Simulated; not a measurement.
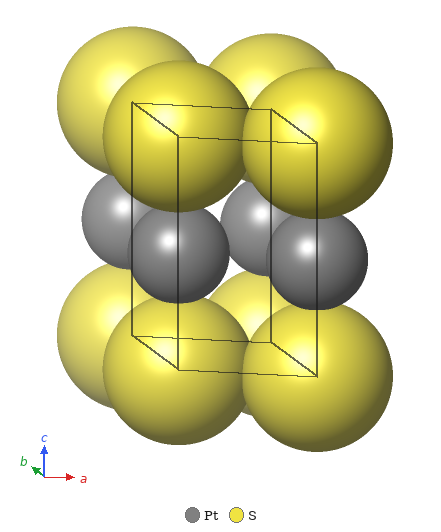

This space-filling model is shown slightly off an axis. Lines trace the edges of the conventional unit cell. Cell: a = 2.78 Å, b = 2.78 Å, c = 4.75 Å, α = 90.00°, β = 90.00°, γ = 120.00°.

The structure was taken from a random cell made by a generator, so it need not be a real form of the compound. Earlier steps of the study, as a rule a relaxation of our own, may have changed the cell and positions, so they can lie some per cent off the listed ones. A calculation with the program used it as input.

Summary of the structure:

Answer. The stoichiometry is PtS. The space group is P6/mmm (No. 191); the lattice is primitive hexagonal. One cell contains 1 Pt, 1 S, 2 atoms in all. Each Pt atom is coordinated by two S in a linear arrangement at about 2.4 Å. Each S atom is coordinated by two Pt in a linear arrangement at about 2.4 Å. Some metal-metal contacts may not be counted.

Theory: DFT PBE, scalar-relativistic, plane waves, PAW. Numerical settings: a kinetic-energy cutoff of 420 eV, a 24×24×12 mesh of k-points, Gaussian smearing of 0.1 eV, no spin polarisation.

What is the electronic character?

Answer. No gap: in this calculation bands cross the Fermi level.

How charged are the atoms, by the Bader scheme?

Answer. Pt +0.08 e; S -0.08 e.

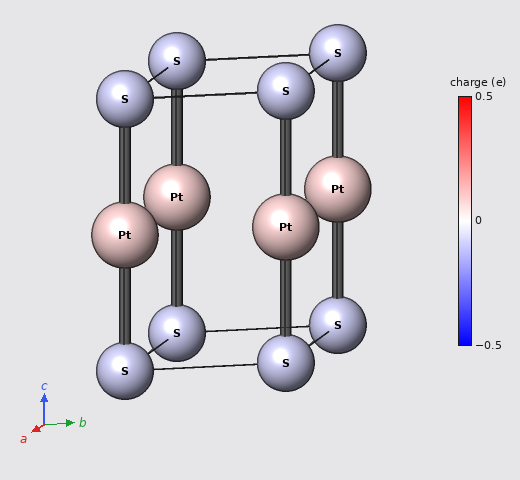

The atoms coloured by those charges. The run's cell of 2 atoms is drawn.

Does the calculation find this structure at rest?

Answer. Yes. All forces vanish to within 0.01 eV/Å. The pressure is 0.0 GPa, close to zero.

Timing: the PBE single point behind this (2 atoms in its input) needed 35 s of wall time on one thread of Intel Xeon Platinum 8488C (Sapphire Rapids), with a peak memory of 0.58 GiB. The command was `dft run input.yaml --threads 1 --pin off --max-ram 2560MiB --backend cpu --events-out ev --progress --plain --runs-dir out`. The host was shared, so the time is rough. The program was a development build.
